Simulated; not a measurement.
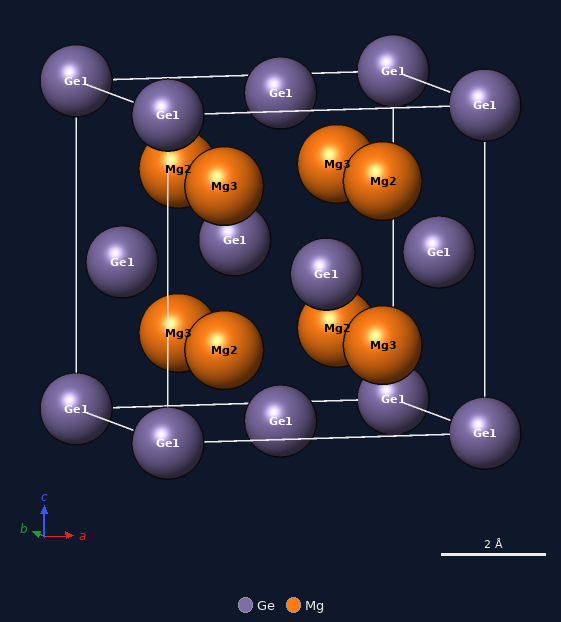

**Figure 1.** The structure as given in the input (spheres-only view of the cell 4 times as large as that of the calculation, set on its symmetry axes, seen slightly off an axis; atoms are numbered from 1 in the order of the input).

**Mending a single-point calculation on Mg$_{2}$Ge**

System: Mg$_{2}$Ge (Fm-3m, 3 atoms in the cell).
Method of run A: DFT, PBE, plane waves, PAW, no spin polarisation.

The structure was built on a prototype by a generator. Some settings of this run were made unusual or wrong on purpose. The geometry comes from this level: r2SCAN. Text and figures count atoms from 1; the logs count them from 0 in places.

## Input file, run A
```yaml
crystal:
  lattice:
    - [0.0, 3.183101237, 3.183101237]
    - [3.183101237, 0.0, 3.183101237]
    - [3.183101237, 3.183101237, 0.0]
  atoms:
    - { symbol: Ge, position: [0.0, 0.0, 0.0] }
    - { symbol: Mg, position: [0.25, 0.25, 0.25] }
    - { symbol: Mg, position: [0.75, 0.75, 0.75] }
kpoints:
  mp_grid: { grid: [2, 4, 6] }
hamiltonian:
  xc: pbe
scf:
  occupations: { method: fermi_dirac, width: 0.02 }
  n_extra_bands: 4
output:
  forces: true
  stress: true
  eigenvalues: true
```

Command:
```bash
dft run input.yaml --threads 4 --pin off --max-ram 3686MiB --backend cpu --events-out ev --progress --plain --runs-dir out
```

Hardware: 4 threads of an x86-64 CPU, shared host.

## Output, shortened to warnings, some set-up lines, iterations and results (run A)
```
Warning: crystal.symmetry: narrowed to the stabiliser of the k-point mesh — unitary ops 48 → 4; excluded 44 operations that carry a point of the 2×4×6 mesh (shift [0, 0, 0]) off the mesh (the run samples exactly the mesh kpoints.mp_grid names, as under crystal.symmetry.detect: false, and its converged state has the mesh's symmetry, not the crystal's; ε∞, the Born charges and the force constants …
Basis set: ecut = 420 eV, 1243 PW (Γ), exchange–correlation on 64×64×64 points (8 copies of the dense FFT grid, shifted against one another)
Symmetry: 4 space group operations
k-points: 21 of 48
Initial density: superposition of atomic densities (neutral atoms: chi_scale 0, normalization atom), corrected by the library's trained network
[...]
SCF iter   1: F=—  HF=-8142.991360 eV  |F-HF|=—  |Δ(HF+E_count)|=         —  Δρ=4.28e-3  dr2=2.01e-2  ethr=1.77e-3  ⟨swp⟩=6.0  Hψ=1968  notcnv=0
SCF iter   2: F=—  HF=-8142.987476 eV  |F-HF|=—  |Δ(HF+E_count)|=   3.88e-3  Δρ=1.14e-3  dr2=1.19e-3  ethr=5.90e-5  ⟨swp⟩=2.5  Hψ=902  notcnv=0
SCF iter   3: F=—  HF=-8142.988227 eV  |F-HF|=—  |Δ(HF+E_count)|=   7.51e-4  Δρ=3.30e-4  dr2=1.09e-4  ethr=3.50e-6  ⟨swp⟩=2.0  Hψ=644  notcnv=0
SCF iter   4: F=—  HF=-8142.988294 eV  |F-HF|=—  |Δ(HF+E_count)|=   6.75e-5  Δρ=1.51e-4  dr2=1.73e-5  ethr=3.20e-7  ⟨swp⟩=2.0  Hψ=760  notcnv=0
SCF iter   5: F=—  HF=-8142.988289 eV  |F-HF|=—  |Δ(HF+E_count)|=   5.17e-6  Δρ=7.34e-5  dr2=2.84e-6  ethr=5.10e-8  ⟨swp⟩=2.1  Hψ=743  notcnv=0
SCF iter   6: F=—  HF=-8142.988288 eV  |F-HF|=—  |Δ(HF+E_count)|=   7.88e-7  Δρ=2.10e-5  dr2=3.59e-7  ethr=8.34e-9  ⟨swp⟩=2.0  Hψ=632  notcnv=0
SCF iter   7: F=-8142.988289 eV  HF=-8142.988289 eV  |F-HF|=2.71e-8  |Δ(HF+E_count)|=   2.47e-7  Δρ=5.03e-6  dr2=2.21e-8  ethr=2.94e-10  ⟨swp⟩=5.6  Hψ=1816  notcnv=0
SCF 1 converged in 7 iterations: F = -8142.988289 eV  dr2 = 2.21e-8
SCF converged after 7 iterations
Free energy (F): -8142.988289 eV
Harris-Foulkes:  -8142.988289 eV  (|F-HF|=2.71e-8)
Internal energy: -8142.986708 eV  (E = F + TS)
E sigma→0 (E₀):  -8142.987498 eV
Entropy (-TS):   -0.001580 eV (-0.527 meV/atom)
Fermi energy:    7.088359 eV
--- Per-component energies (eV) ---
  E_band       = -847.932859
  E_kinetic    = 264.317076
  E_local      = -5728.384100  (includes V_loc(G=0)·N_el)
  E_nonlocal   = 609.584726
  E_hartree    = 2258.684386
  E_xc         = -134.024744
  E_vxc        = -140.140880  (∫ρ·V_xc dr)
  E_paw        = -2605.440287  (= ΣΔE_a)
  E_vpaw       = -370.684380  (= ΣTr[D̂ρ^β])
  E_aug_tail   = 0.000295  (compensation charges beyond the density's cutoff)
  E_ewald      = -2807.724060
  E_smearing   = -0.001580  (= −TS)
  E_closure    = 0.000000  (closes the sum)
  Σ components = -8142.988289   (vs F -8142.988289, Δ=0.00e0)
--- Forces (eV/Å), atoms counted from 1 ---
  atom   1  Ge     0.00000000     0.00000000     0.00000000
  atom   2  Mg     0.05491481     0.00268318    -0.00268318
  atom   3  Mg    -0.05491481    -0.00268318     0.00268318
  max |Σ_I F_I| component: 6.94e-18 eV/Å
--- Stress (GPa, compression-positive) ---
        0.246388      -0.170952       0.170952
       -0.170952       2.041624       1.727448
        0.170952       1.727448       2.041624
  P = ⅓ Tr σ = 1.4432 GPa (14.432 kbar)
```

What went wrong, and how is the input to be mended?

Some settings of this run were drawn to be unusual or wrong. It converged; results that depend on the unusual settings are not reference values. The program warns: the k-point mesh lowers the symmetry that the run can use.

A run of the same system that converges differs from this input as follows (lines with − go, lines with + come):
```diff
-  mp_grid: { grid: [2, 4, 6] }
+  mp_grid: { grid: [6, 6, 6] }
```

## Output, shortened to warnings, some set-up lines, iterations and results (run B)
```
Basis set: ecut = 420 eV, 1243 PW (Γ), exchange–correlation on 64×64×64 points (8 copies of the dense FFT grid, shifted against one another)
Symmetry: 48 space group operations
k-points: 16 of 216
Initial density: superposition of atomic densities (neutral atoms: chi_scale 0, normalization atom), corrected by the library's trained network
[...]
SCF iter   1: F=—  HF=-8143.392424 eV  |F-HF|=—  |Δ(HF+E_count)|=         —  Δρ=4.28e-3  dr2=3.10e-2  ethr=1.77e-3  ⟨swp⟩=5.9  Hψ=1476  notcnv=0
SCF iter   2: F=—  HF=-8143.383809 eV  |F-HF|=—  |Δ(HF+E_count)|=   8.61e-3  Δρ=1.25e-3  dr2=1.03e-3  ethr=9.10e-5  ⟨swp⟩=2.3  Hψ=599  notcnv=0
SCF iter   3: F=—  HF=-8143.383756 eV  |F-HF|=—  |Δ(HF+E_count)|=   5.37e-5  Δρ=7.10e-4  dr2=2.69e-4  ethr=3.03e-6  ⟨swp⟩=2.1  Hψ=528  notcnv=0
SCF iter   4: F=—  HF=-8143.383826 eV  |F-HF|=—  |Δ(HF+E_count)|=   7.04e-5  Δρ=1.66e-4  dr2=1.92e-5  ethr=7.91e-7  ⟨swp⟩=2.0  Hψ=480  notcnv=0
SCF iter   5: F=—  HF=-8143.383827 eV  |F-HF|=—  |Δ(HF+E_count)|=   1.16e-6  Δρ=1.63e-5  dr2=1.19e-7  ethr=5.65e-8  ⟨swp⟩=2.0  Hψ=480  notcnv=0
SCF iter   6: F=-8143.383828 eV  HF=-8143.383828 eV  |F-HF|=1.00e-8  |Δ(HF+E_count)|=   1.89e-7  Δρ=3.52e-6  dr2=5.38e-9  ethr=2.94e-10  ⟨swp⟩=5.1  Hψ=1300  notcnv=0
SCF 1 converged in 6 iterations: F = -8143.383828 eV  dr2 = 5.38e-9
SCF converged after 6 iterations
Free energy (F): -8143.383828 eV
Harris-Foulkes:  -8143.383828 eV  (|F-HF|=1.00e-8)
Internal energy: -8143.383663 eV  (E = F + TS)
E sigma→0 (E₀):  -8143.383745 eV
Entropy (-TS):   -0.000164 eV (-0.055 meV/atom)
Fermi energy:    7.054609 eV
--- Per-component energies (eV) ---
  E_band       = -849.084704
  E_kinetic    = 263.661991
  E_local      = -5727.201039  (includes V_loc(G=0)·N_el)
  E_nonlocal   = 609.350923
  E_hartree    = 2257.445470
  E_xc         = -133.991119
  E_vxc        = -140.079213  (∫ρ·V_xc dr)
  E_paw        = -2604.926124  (= ΣΔE_a)
  E_vpaw       = -369.709049  (= ΣTr[D̂ρ^β])
  E_aug_tail   = 0.000295  (compensation charges beyond the density's cutoff)
  E_ewald      = -2807.724060
  E_smearing   = -0.000164  (= −TS)
  E_closure    = 0.000000  (closes the sum)
  Σ components = -8143.383828   (vs F -8143.383828, Δ=0.00e0)
--- Forces (eV/Å), atoms counted from 1 ---
  atom   1  Ge    -0.00000000     0.00000000     0.00000000
  atom   2  Mg     0.00000000     0.00000000     0.00000000
  atom   3  Mg     0.00000000     0.00000000     0.00000000
  max |Σ_I F_I| component: 7.40e-17 eV/Å
--- Stress (GPa, compression-positive) ---
        1.298122       0.000000      -0.000000
        0.000000       1.298122       0.000000
       -0.000000      -0.000000       1.298122
  P = ⅓ Tr σ = 1.2981 GPa (12.981 kbar)
```

## The two runs side by side

```csv
quantity,run A,run B
outcome,converged,converged
free energy per atom (eV),−2714.3294,−2714.4613
"energy per atom, smearing taken to zero (eV)",−2714.3292,−2714.4612
gap on the mesh (eV),0.08,0.13
pressure (GPa),1.44,1.30
largest force (eV/Å),0.055,0.000
SCF iterations,7,6
irreducible k-points,21,16
plane waves at Γ,1243,1243
wall time (shared host),1.7 s,1.5 s
```

The free energy of run B is 131.8 meV per atom lower, which measures how much it depends on this numerical setting. The gap on the mesh goes from 0.08 to 0.13 eV. The largest force goes from 0.055 to 0.000 eV/Å. The SCF takes 6 iterations against 7. The irreducible k-points go from 21 to 16.
